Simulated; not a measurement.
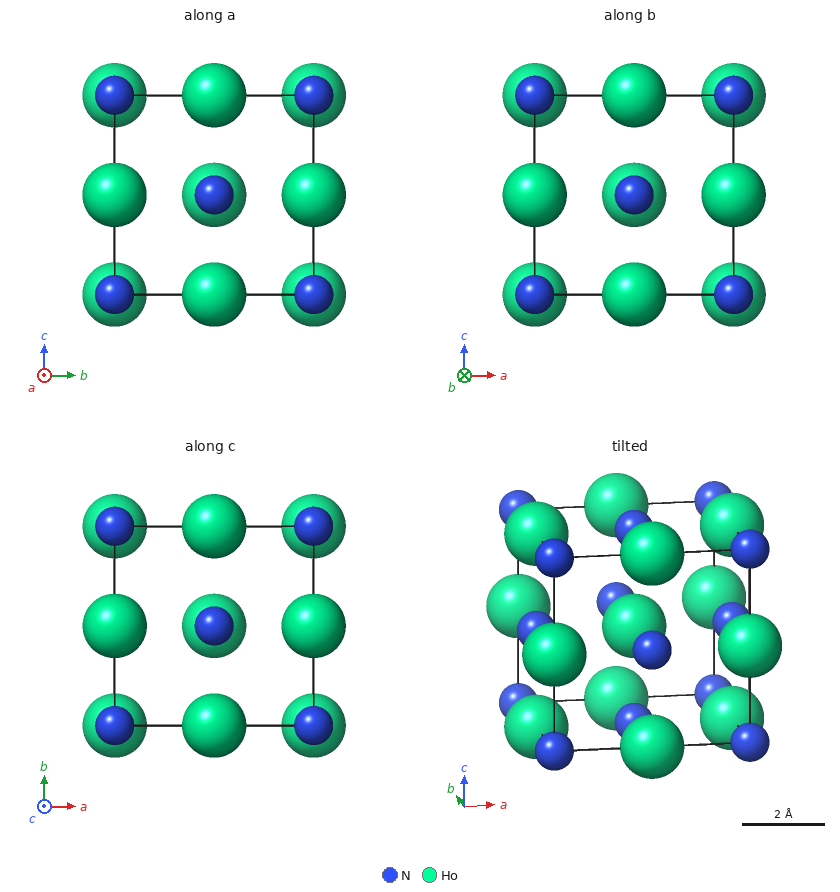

View along the a axis, along the b axis, along the c axis and slightly off an axis, drawn as a spheres-only model. The edges of the drawn cell (a repeat of the simulation cell) are marked.

Lattice parameters: a = 4.8663 Å, b = 4.8757 Å, c = 4.8757 Å, α = 90.000°, β = 90.000°, γ = 90.000°.

Write down what is shown as a CIF in P1 with every atom of the cell.

```cif
data_structure
_symmetry_space_group_name_H-M 'P 1'
_symmetry_Int_Tables_number 1
_cell_length_a 4.8663
_cell_length_b 4.8757
_cell_length_c 4.8757
_cell_angle_alpha 90.000
_cell_angle_beta 90.000
_cell_angle_gamma 90.000
_cell_volume 115.69
loop_
_atom_site_label
_atom_site_type_symbol
_atom_site_fract_x
_atom_site_fract_y
_atom_site_fract_z
_atom_site_occupancy
N1 N 0.5000 0.5000 0.0000 1
Ho1 Ho 0.5000 0.0000 0.0000 1
N2 N 0.5000 0.0000 0.5000 1
Ho2 Ho 0.0000 0.5000 0.0000 1
Ho3 Ho 0.5000 0.5000 0.5000 1
Ho4 Ho 0.0000 0.0000 0.5000 1
N3 N 0.0000 0.0000 0.0000 1
N4 N 0.0000 0.5000 0.5000 1
```

Provenance: a structure type known for this compound. Earlier steps of the study, as a rule a relaxation of our own, may have changed the cell and positions, so they can lie some per cent off the listed ones. It went into a calculation with the program.

At this level of theory the run's own cell isn't at rest (stretched, at -11 GPa), so its distances can differ from those at equilibrium, the more so the softer the solid.

Time and hardware: the LDA single point behind this (4 atoms in its input) took 20 s of wall time on 2 threads of Arm Neoverse V1, with a peak memory of 0.55 GiB. The command was `dft run input.yaml --threads 2 --pin off --max-ram 2662MiB --backend cpu --events-out ev --progress --plain --runs-dir out`. The host was shared, so the time is rough. The program was a development build.
